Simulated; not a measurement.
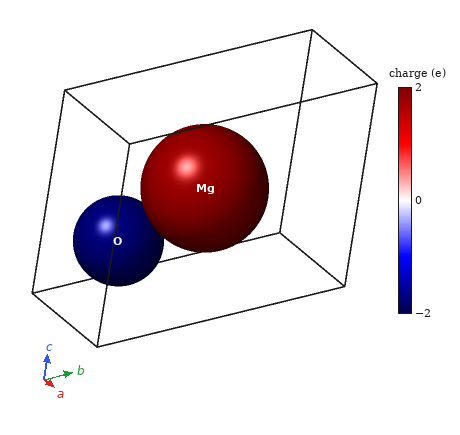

Spheres-only representation of a periodic structure, projected slightly off an axis. The simulation cell is drawn as a box. The atoms of this MgO cell are coloured by their Bader charge.

Calculation details: DFT PBEsol, scalar-relativistic, plane waves, PAW; plane-wave cutoff 420 eV, Brillouin-zone sampling on an 8×8×8 mesh, Gaussian smearing of 0.02 eV, no spin polarisation.

Q: Which element is the most positive, and which the most negative?

A: Most positive: Mg; most negative: O. Charges: about Mg +1.7 e; O -1.7 e.

Source of the structure: a structure type filled with these elements by a generator (whether the compound takes this form wasn't checked). Earlier steps of the study may have refined or changed the cell and positions. It was the input of a calculation with the program.

Cost: the PBEsol single point behind this (2 atoms in its input) took 13 s of wall time on one thread of Intel Xeon Platinum 8375C (Ice Lake), with a peak memory of 0.32 GiB. The host was shared with other jobs. The program was a development build.
